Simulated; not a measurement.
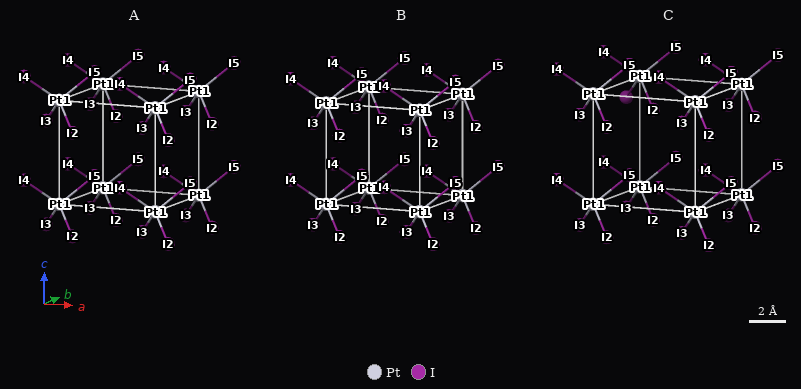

3 geometries from one relaxation of crystalline PtI4 (a generated structure, set up in P-43m), in shuffled order. A ball-and-stick model of the cell of the calculation, seen from a free direction.

The calculation used an electronic-structure code, DFT PBE, scalar-relativistic, plane waves, PAW. Settings: plane-wave cutoff 420 eV; k-point mesh 6 × 6 × 6; occupations gaussian; smearing width 0.1 eV; no spin polarisation; cell and atoms relaxed; force threshold 0.01 eV/Å; at most 80 steps.

Order the frames from highest to lowest energy.

Answer. C, A, B. They are steps 0, 2, 7, at +49.3 meV per atom, +9.5 meV per atom relative to the last. The largest moves relative to the cell, 0.18 Å, are those of I2, I3, I4 and I5. I5 goes along [1 1 1]. Pt stays in place. The drawn cell changes as follows: a = b = c 6.240 → 5.727 Å (−8.2 %); the volume changes by −22.7 %. Near-neighbour distances that change, for instance: Pt1–I2 2.635 → 2.594 Å. The space group stays P-43m (No. 215). The energy falls by 49.3 meV per atom in 5 accepted moves (7 points after the start). Largest force component: 0.27 eV/Å at the start, 0.0022 eV/Å at the end. Pressure: −1.76 GPa at the start and −0.04 GPa at the end. The line search rejected the trial step at point 3 of the run, counted from 0. The SCF was repeated once at an unchanged geometry on a basis and grid sized afresh for the cell, which shifted the energy by 1.1 meV per atom at most.

The PBE cell relaxation behind this (5 atoms in its input) took 2.9 min on one thread of Intel Xeon Platinum 8259CL (Skylake/Cascade Lake), with a peak memory of 0.65 GiB. Launch command: `dft run input.yaml --threads 1 --pin off --max-ram 2048MiB --backend cpu --events-out ev --progress --plain --runs-dir out`. The host was shared, and the program was a development build.
